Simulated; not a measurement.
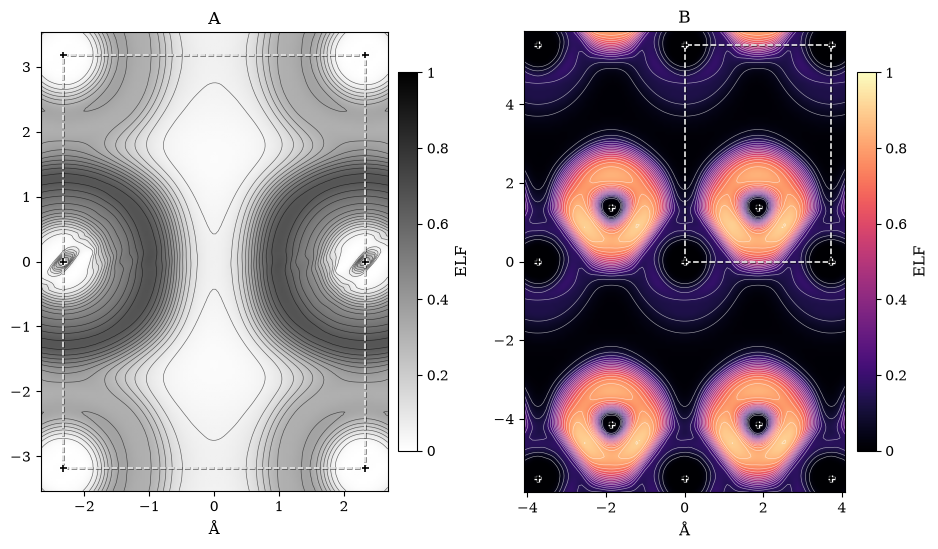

The ELF of 2 systems, each on a plane through atoms (crosses mark nuclei in the plane).

Method: DFT, HSE06, plane waves, PAW.

System 1: ZnS, the (010) plane of the conventional cell. Space group I-4m2; started from the zincblende prototype, which need not be the ambient phase; changed on purpose from its base cell (epitaxial xy strain -2.0%); computed pressure about 3 GPa in this cell.

System 2: SnTe, the (100) plane of the conventional cell. Space group I4/mmm; started from the rocksalt prototype, which need not be the ambient phase; changed on purpose from its base cell (epitaxial xy strain +3.0%); computed pressure about −2 GPa in this cell.

```yaml
crystal:
  lattice:
    - [3.28501, -3.28501, 0.00000]
    - [3.28501, 3.28501, 0.00000]
    - [0.00000, 0.00000, 6.36288]
  atoms:
    - { symbol: Sn, position: [0.00000, 0.00000, 0.00000] }
    - { symbol: Sn, position: [0.50000, 0.50000, 0.50000] }
    - { symbol: Te, position: [0.50000, 0.50000, 0.00000] }
    - { symbol: Te, position: [0.00000, 0.00000, 0.50000] }
```

Which map belongs to which system?

Answer. Panel A is system 2, SnTe: the plane holds Sn and Te. Sn–Te (3.18 Å): the ELF peaks at about 0.65 in the valence shell of Te, 1.3 Å from its nucleus, and drops to about 0.30 between the two atoms. Panel B is system 1, ZnS: the plane holds Zn and S. Zn–S (2.32 Å): the ELF peaks at about 0.90 in the valence shell of S, 0.8 Å from its nucleus, and is about 0.55 at the midpoint.

Of two timed runs behind this (HSE06 single point; inputs of 2 atoms), the shorter took 41 s of wall time and the longer 47 s, on one NVIDIA H100 GPU, with 2 threads of AMD EPYC 7R13 (Zen 3). The hosts were shared, so the times are rough. The program was a development build.
